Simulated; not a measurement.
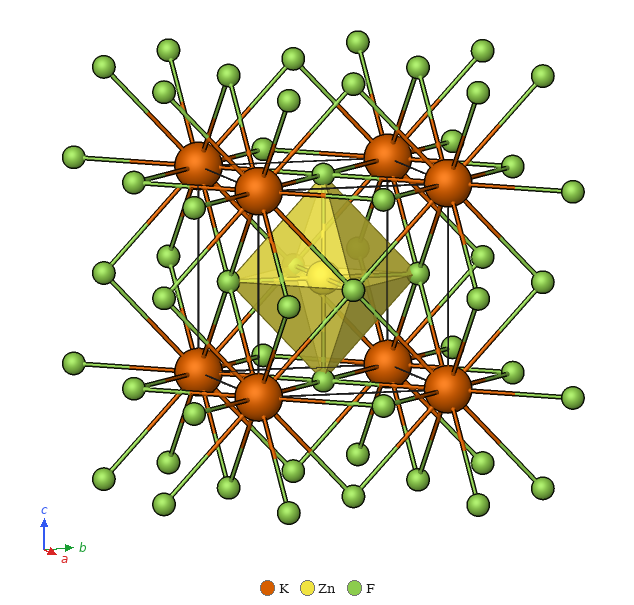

Shown here is a polyhedral view of the crystal, taken slightly off an axis. Lines trace the edges of the conventional unit cell. A few atoms beyond the faces are included.

KZnF3, space group P4/mmm (No. 123), a = 3.945 Å, b = 3.945 Å, c = 4.129 Å, α = 90.00°, β = 90.00°, γ = 90.00°. The structure comes from a structure type filled with these elements by a generator (whether the compound takes this form wasn't checked). The cell was then strained or its atoms displaced on purpose. It went into a calculation with the program.

This one geometry was computed with an electronic-structure code (DFT, plane waves, PAW) at three levels of theory: r2SCAN, PBE and HSE06. It was relaxed with r2SCAN and then strained.

Which level gives the highest pressure at this volume, and what does that say about its equilibrium volume?

Answer. Highest: PBE (8.1 GPa), which points to the largest equilibrium volume. Lowest, with the smallest volume: r2SCAN (3.0 GPa). Levels within 0.5 GPa of each other can't be told apart.

How does the band gap change with the level of theory?

Answer. PBE: a gap of 3.81 eV, indirect; r2SCAN: a gap of 4.57 eV, indirect; HSE06: a gap of 6.33 eV, indirect.

Collect the results in a table.

Answer.
| level | cutoff (eV) | k-mesh of the run's cell | gap (eV) | pressure (GPa) |
| --- | --- | --- | --- | --- |
| r2SCAN | 500 | 6×6×6 | 4.57 | 3.0 |
| PBE | 420 | 6×6×6 | 3.81 | 8.1 |
| HSE06 | 420 | 4×4×4 | 6.33 | 5.1 |

Gaps are taken on the k-mesh, the band path or extra points of each run.

Wall-clock times with 5 atoms in the input: PBE single point, 1.9 s; r2SCAN single point, 4.1 s; HSE06 single point, 27 s. They ran on 4 threads of Arm Neoverse V1. Launch command: `dft run input.yaml --threads 4 --pin off --max-ram 4608MiB --backend cpu --events-out ev --progress --plain --runs-dir out`. The times give a sense of scale, and aren't a controlled comparison. The hosts were shared, and the program was a development build.
